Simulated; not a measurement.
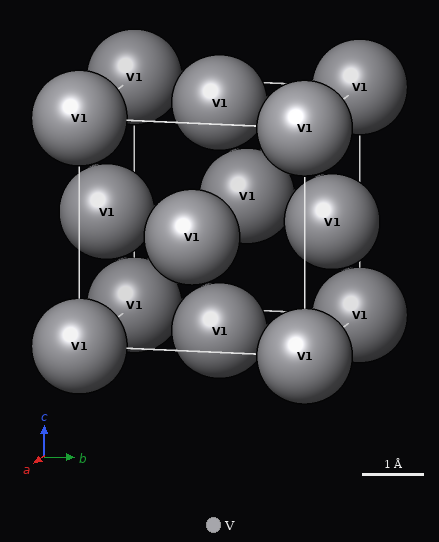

Fig. 1: The starting structure (spheres-only view of the cell 4 times as large as that of the calculation, set on its symmetry axes, seen slightly off an axis; atoms are numbered from 1 in the order of the input).

## Geometry relaxation, with input and output: V (part 1 of 2)

V (Fm-3m, 1 atom in the cell), computed with DFT, PBE, plane waves, PAW, Ueff = 5 eV on V d, no spin polarisation.

The structure is a generated one, with these elements put on the sites of a known structure type; it need not be a known phase. Figures and captions count atoms from 1; the log counts them from 0 in places.

**Input**
```yaml
crystal:
  lattice:
    - [0.0, 1.931576, 1.931576]
    - [1.931576, 0.0, 1.931576]
    - [1.931576, 1.931576, 0.0]
  atoms:
    - { symbol: V, position: [0.0, 0.0, 0.0] }
  symmetry: { tolerance: 0.0003 }
kpoints:
  mp_grid: { grid: [8, 8, 8], shift: [0, 0, 0] }
magnetization:
  spin_polarized: false
scf:
  occupations: { method: fermi_dirac }
hamiltonian:
  pseudopotentials: { kind: paw }
  xc: pbe
  hubbard: { sites: [{ species: V, l: d, u_eff: 5.0 }], double_counting: amf }
basis:
  ecutwfc: "25.7 Ry"
output:
  forces: true
  stress: true
  eigenvalues: true
  write_density: true
  write_potential: true
  elf: true
  volumetric_format: npy
relax:
  max_steps: 40
  cell: {}
```

Hardware: 1 thread of Arm Neoverse V2, 24 GiB of memory available, shared host.

Run as:
```bash
dft run input.yaml --threads 1 --pin off --max-ram 2560MiB --backend cpu --events-out ev --progress --plain --runs-dir out
```

**What the program printed**
```
Warning: basis.ecutwfc = 349.6663132609458 eV is below the records' recommended 420 eV, and the density's cutoff is lower with it unless basis.ecutrho_ratio is high enough to keep the records' density cutoff: compare with a run at a higher cutoff
The last accepted step is kept in [file] (removed where the run ends without a failure and the disk answers)
V: projections on atomic orbitals take those of the free atom [Ne] 3s2 3p6 3d3 4s2, of charge +0.00 (hamiltonian.pseudopotentials.projection_atoms); the dataset's partial waves leave at most 5.8e-7 of an orbital's norm unspanned inside its sphere
Engine: dft, aarch64-unknown-linux-gnu
Pseudopotentials: kind: paw
Pseudopotential: V, paw, valence charge 13, recommended cutoff 420 eV (normal), V.paw
Functional definition: PBE
  parameter kappa = 0.804
  parameter beta = 0.06672455060314922
  exchange = pbe_x(kappa = kappa, mu = beta*pi^2/3)
  correlation = pbe_c(beta = beta)
Crystal: 1 atoms, lattice volume = 14.413 Å³
Basis set: ecut = 349.6663132609458 eV, 181 PW (Γ), exchange–correlation on 36×36×36 points (8 copies of the dense FFT grid, shifted against one another)
Bands: 11, of which v1, the nominal top of the filled ones, is band 7 counted from 1 (6 counted from 0)
Symmetry: 48 space group operations
Space group: Fm-3m (ITA 225), of the structure as read, at distance tolerance 7.3e-4 Å
k-points: 29 of 512
Non-local potential: V, projectors of the file, l = 0: 3, l = 1: 2, l = 2: 3, l = 3: 1
PAW form: soft (Blöchl's): semilocal exchange-correlation on the pseudo side does not see the compensation charge
PAW one-centre angular grid: V, 590 points (default); XC on 64 Gauss nodes
Initial density: superposition of atomic densities (chi_scale 0.1, normalization cell)
Initial wavefunctions: pseudopotential atomic-orbital guess
Functional: x = pbe(κ = 0.804, μ = 0.2195149727645171), c = pbe(β = 0.06672455060314922)
SCF iter   1: F=—  HF=-2912.472774 eV  |F-HF|=—  |Δ(HF+E_count)|=         —  Δρ=9.11e-2  dr2=1.06e0  ethr=3.10e-3  ⟨swp⟩=4.0  Hψ=1577  notcnv=0
preconditioner: auto → none  [metal: Δε(μ)=0.046 eV  Ē_g=6.514 eV  σ=0.100 eV  W_gap=0.11  n_scr=0 (ndim 8)  ℏωp=21.9 eV  f_vac=0.000  D(μ)=1.73/eV (n_scr^D=26)]
SCF iter   2: F=—  HF=-2912.306788 eV  |F-HF|=—  |Δ(HF+E_count)|=   1.66e-1  Δρ=5.14e-2  dr2=2.42e-1  ethr=3.10e-3  ⟨swp⟩=2.0  Hψ=865  notcnv=0
SCF iter   3: F=—  HF=-2912.260349 eV  |F-HF|=—  |Δ(HF+E_count)|=   4.64e-2  Δρ=1.45e-2  dr2=1.31e-2  ethr=1.87e-3  ⟨swp⟩=3.1  Hψ=671  notcnv=0
SCF iter   4: F=—  HF=-2912.289430 eV  |F-HF|=—  |Δ(HF+E_count)|=   2.91e-2  Δρ=4.22e-3  dr2=1.06e-3  ethr=1.01e-4  ⟨swp⟩=2.1  Hψ=488  notcnv=0
SCF iter   5: F=—  HF=-2912.292777 eV  |F-HF|=—  |Δ(HF+E_count)|=   3.35e-3  Δρ=2.81e-3  dr2=1.06e-3  ethr=8.18e-6  ⟨swp⟩=2.4  Hψ=598  notcnv=0
SCF iter   6: F=—  HF=-2912.292530 eV  |F-HF|=—  |Δ(HF+E_count)|=   2.46e-4  Δρ=8.26e-4  dr2=8.65e-5  ethr=8.12e-6  ⟨swp⟩=1.7  Hψ=369  notcnv=0
SCF iter   7: F=—  HF=-2912.292503 eV  |F-HF|=—  |Δ(HF+E_count)|=   2.74e-5  Δρ=6.97e-5  dr2=5.63e-7  ethr=6.66e-7  ⟨swp⟩=2.4  Hψ=423  notcnv=0
SCF iter   8: F=-2912.292503 eV  HF=-2912.292503 eV  |F-HF|=5.33e-10  |Δ(HF+E_count)|=   2.74e-8  Δρ=3.42e-6  dr2=8.49e-10  ethr=7.69e-10  ⟨swp⟩=7.1  Hψ=1794  notcnv=0
SCF 1 converged in 8 iterations: F = -2912.292503 eV  dr2 = 8.49e-10
  greatest PAW one-centre occupation: 1.000 electrons in one spin orbital (limit 2), on the V atom at site 0 (counted from 0), in its partial waves of l = 0
relax step   1: F+E_penalty+E_count = -2912.29250282 eV  Δ(F+E_penalty+E_count) = +0.000e0 eV  max|allowed force component| = 0.000e0 eV/Å  Δτ_max = 0.0000 Å  P = -2.998 GPa  Ω = 14.413 Å³  (8 SCF iters, dr2 threshold 1.00e-7 eV, accepted)
Crystal: 1 atoms, lattice volume = 14.068 Å³
Initial density: handed on by an earlier stage of this run
Initial wavefunctions: those handed on with the density
iter 1 solved again at ethr=4.04e-6 eV; its pass at ethr=3.10e-3 eV (dr2=5.25e-4 eV) is discarded
SCF iter   1: F=—  HF=-2912.298903 eV  |F-HF|=—  |Δ(HF+E_count)|=         —  Δρ=1.94e-3  dr2=4.84e-4  ethr=4.04e-6  ⟨swp⟩=1.0  Hψ=2098  notcnv=0
preconditioner: auto → none  [metal: Δε(μ)=0.050 eV  Ē_g=6.403 eV  σ=0.100 eV  W_gap=0.12  n_scr=0 (ndim 8)  ℏωp=22.1 eV  f_vac=0.000  D(μ)=1.80/eV (n_scr^D=26)]
SCF iter   2: F=—  HF=-2912.298885 eV  |F-HF|=—  |Δ(HF+E_count)|=   1.81e-5  Δρ=1.15e-3  dr2=9.77e-5  ethr=3.72e-6  ⟨swp⟩=2.9  Hψ=546  notcnv=0
SCF iter   3: F=—  HF=-2912.298869 eV  |F-HF|=—  |Δ(HF+E_count)|=   1.58e-5  Δρ=3.68e-4  dr2=8.91e-6  ethr=7.51e-7  ⟨swp⟩=2.2  Hψ=469  notcnv=0
SCF iter   4: F=—  HF=-2912.298898 eV  |F-HF|=—  |Δ(HF+E_count)|=   2.84e-5  Δρ=1.07e-4  dr2=3.15e-7  ethr=6.86e-8  ⟨swp⟩=2.3  Hψ=436  notcnv=0
SCF iter   5: F=—  HF=-2912.298902 eV  |F-HF|=—  |Δ(HF+E_count)|=   4.51e-6  Δρ=4.05e-5  dr2=1.66e-7  ethr=7.69e-10  ⟨swp⟩=7.3  Hψ=1799  notcnv=0
SCF iter   6: F=-2912.298902 eV  HF=-2912.298902 eV  |F-HF|=9.42e-10  |Δ(HF+E_count)|=   4.91e-8  Δρ=3.91e-6  dr2=1.67e-9  ethr=7.69e-10  ⟨swp⟩=6.7  Hψ=1525  notcnv=0
SCF 2 converged in 6 iterations: F = -2912.298902 eV  dr2 = 1.67e-9
relax step   2: F+E_penalty+E_count = -2912.29890238 eV  Δ(F+E_penalty+E_count) = -6.400e-3 eV  max|allowed force component| = 0.000e0 eV/Å  Δτ_max = 0.0000 Å  P = +1.489 GPa  Ω = 14.068 Å³  energy of the carried Pulay correction = +4.706e-3 eV  (6 SCF iters, dr2 threshold 1.00e-7 eV, accepted)
Crystal: 1 atoms, lattice volume = 14.181 Å³
iter 1 solved again at ethr=3.40e-7 eV; its pass at ethr=3.10e-3 eV (dr2=4.42e-5 eV) is discarded
SCF iter   1: F=—  HF=-2912.297867 eV  |F-HF|=—  |Δ(HF+E_count)|=         —  Δρ=6.18e-4  dr2=4.96e-5  ethr=3.40e-7  ⟨swp⟩=2.2  Hψ=2081  notcnv=0
preconditioner: auto → none  [metal: Δε(μ)=0.055 eV  Ē_g=6.342 eV  σ=0.100 eV  W_gap=0.13  n_scr=0 (ndim 8)  ℏωp=22.0 eV  f_vac=0.000  D(μ)=1.82/eV (n_scr^D=26)]
SCF iter   2: F=—  HF=-2912.297865 eV  |F-HF|=—  |Δ(HF+E_count)|=   1.65e-6  Δρ=3.75e-4  dr2=1.05e-5  ethr=3.40e-7  ⟨swp⟩=3.0  Hψ=549  notcnv=0
SCF iter   3: F=—  HF=-2912.297865 eV  |F-HF|=—  |Δ(HF+E_count)|=   7.34e-7  Δρ=1.19e-4  dr2=9.24e-7  ethr=8.09e-8  ⟨swp⟩=2.3  Hψ=479  notcnv=0
SCF iter   4: F=—  HF=-2912.297868 eV  |F-HF|=—  |Δ(HF+E_count)|=   3.00e-6  Δρ=3.41e-5  dr2=3.27e-8  ethr=7.69e-10  ⟨swp⟩=4.6  Hψ=1519  notcnv=0
SCF iter   5: F=-2912.297868 eV  HF=-2912.297868 eV  |F-HF|=8.21e-9  |Δ(HF+E_count)|=   4.74e-7  Δρ=1.37e-5  dr2=1.90e-8  ethr=2.51e-10  ⟨swp⟩=6.9  Hψ=1719  notcnv=0
SCF 3 converged in 5 iterations: F = -2912.297868 eV  dr2 = 1.90e-8
relax step   3: F+E_penalty+E_count = -2912.29786799 eV  Δ(F+E_penalty+E_count) = +1.034e-3 eV  max|allowed force component| = 0.000e0 eV/Å  Δτ_max = 0.0000 Å  P = -0.020 GPa  Ω = 14.181 Å³  energy of the carried Pulay correction = +3.157e-3 eV  (5 SCF iters, dr2 threshold 1.00e-7 eV, accepted)
Initial wavefunctions: pseudopotential atomic-orbital guess (no wavefunctions were taken with the density)
iter 1 solved again at ethr=1.09e-8 eV; its pass at ethr=3.10e-3 eV (dr2=1.42e-6 eV) is discarded
SCF iter   1: F=—  HF=-2912.295079 eV  |F-HF|=—  |Δ(HF+E_count)|=         —  Δρ=1.52e-4  dr2=6.02e-7  ethr=1.09e-8  ⟨swp⟩=2.2  Hψ=2334  notcnv=0
preconditioner: auto → none  [metal: Δε(μ)=0.050 eV  Ē_g=6.345 eV  σ=0.100 eV  W_gap=0.12  n_scr=0 (ndim 8)  ℏωp=22.0 eV  f_vac=0.000  D(μ)=1.82/eV (n_scr^D=26)]
SCF iter   2: F=—  HF=-2912.295077 eV  |F-HF|=—  |Δ(HF+E_count)|=   1.44e-6  Δρ=1.57e-4  dr2=2.77e-6  ethr=4.63e-9  ⟨swp⟩=2.0  Hψ=529  notcnv=0
SCF iter   3: F=—  HF=-2912.295077 eV  |F-HF|=—  |Δ(HF+E_count)|=   2.61e-7  Δρ=5.22e-5  dr2=2.49e-7  ethr=4.63e-9  ⟨swp⟩=2.0  Hψ=495  notcnv=0
SCF iter   4: F=—  HF=-2912.295077 eV  |F-HF|=—  |Δ(HF+E_count)|=   1.54e-7  Δρ=5.85e-6  dr2=1.80e-9  ethr=1.91e-9  ⟨swp⟩=2.0  Hψ=517  notcnv=0
SCF iter   5: F=—  HF=-2912.295077 eV  |F-HF|=—  |Δ(HF+E_count)|=  6.83e-10  Δρ=3.81e-7  dr2=6.05e-12  ethr=1.00e-12  ⟨swp⟩=3.6  Hψ=1282  notcnv=0
SCF iter   6: F=-2912.295077 eV  HF=-2912.295077 eV  |F-HF|=5.00e-12  |Δ(HF+E_count)|=  2.86e-11  Δρ=1.42e-7  dr2=7.25e-13  ethr=1.00e-12  ⟨swp⟩=4.0  Hψ=890  notcnv=0
SCF 4 converged in 6 iterations: F = -2912.295077 eV  dr2 = 7.25e-13
relax step   4: F+E_penalty+E_count = -2912.29507684 eV  Δ(F+E_penalty+E_count) = +2.791e-3 eV  max|allowed force component| = 0.000e0 eV/Å  Δτ_max = 0.0000 Å  P = -0.485 GPa  Ω = 14.181 Å³  stress off target by 4.85e-1 GPa  SCF on the basis re-selected at this cell (its energy is not comparable with the rows above)  (6 SCF iters)
basis re-selected at this cell: Δ(F+E_penalty+E_count) = +2.791e-3 eV, ΔP = -0.464 GPa vs the last step (what re-selecting the basis moved, of the pressure what is left beyond the Pulay correction that the steps carried, after the strain that the cell walked since its last selection, with what the two solves' SCF thresholds leave and, on support functions, any second-order correction that the steps lacked; it is no measure of the basis error at this ecutwfc). This SCF's stress stands 4.85e-1 GPa from its target on what of the cell is left free (relax.cell.stress_tol is 5.00e-2 GPa) and its largest allowed force component is 0.00e0 eV/Å (relax.f_tol is 1.00e-2 eV/Å): not within both, so this SCF does not close the relaxation
Crystal: 1 atoms, lattice volume = 14.144 Å³
iter 1 solved again at ethr=3.70e-8 eV; its pass at ethr=3.10e-3 eV (dr2=4.81e-6 eV) is discarded
SCF iter   1: F=—  HF=-2912.295614 eV  |F-HF|=—  |Δ(HF+E_count)|=         —  Δρ=2.01e-4  dr2=5.19e-6  ethr=3.70e-8  ⟨swp⟩=2.4  Hψ=2020  notcnv=0
preconditioner: auto → none  [metal: Δε(μ)=0.054 eV  Ē_g=6.362 eV  σ=0.100 eV  W_gap=0.13  n_scr=0 (ndim 8)  ℏωp=22.1 eV  f_vac=0.000  D(μ)=1.81/eV (n_scr^D=26)]
SCF iter   2: F=—  HF=-2912.295613 eV  |F-HF|=—  |Δ(HF+E_count)|=   2.19e-7  Δρ=1.19e-4  dr2=1.03e-6  ethr=3.70e-8  ⟨swp⟩=3.0  Hψ=546  notcnv=0
SCF iter   3: F=—  HF=-2912.295613 eV  |F-HF|=—  |Δ(HF+E_count)|=   6.45e-8  Δρ=3.90e-5  dr2=1.07e-7  ethr=7.89e-9  ⟨swp⟩=2.2  Hψ=469  notcnv=0
SCF iter   4: F=-2912.295614 eV  HF=-2912.295614 eV  |F-HF|=3.53e-8  |Δ(HF+E_count)|=   2.97e-7  Δρ=1.18e-5  dr2=3.72e-9  ethr=7.69e-10  ⟨swp⟩=7.0  Hψ=1730  notcnv=0
SCF 5 converged in 4 iterations: F = -2912.295614 eV  dr2 = 3.72e-9
relax step   5: F+E_penalty+E_count = -2912.29561366 eV  Δ(F+E_penalty+E_count) = -5.368e-4 eV  max|allowed force component| = 0.000e0 eV/Å  Δτ_max = 0.0000 Å  P = -0.026 GPa  Ω = 14.144 Å³  energy of the carried Pulay correction = +4.783e-4 eV  (4 SCF iters, dr2 threshold 1.00e-7 eV, accepted)
iter 1 solved again at ethr=2.75e-9 eV; its pass at ethr=3.10e-3 eV (dr2=3.58e-7 eV) is discarded
```

The run behind this took 4.2 s on one thread of Arm Neoverse V2. The machine was shared, so the time is rough. The program was a development build.
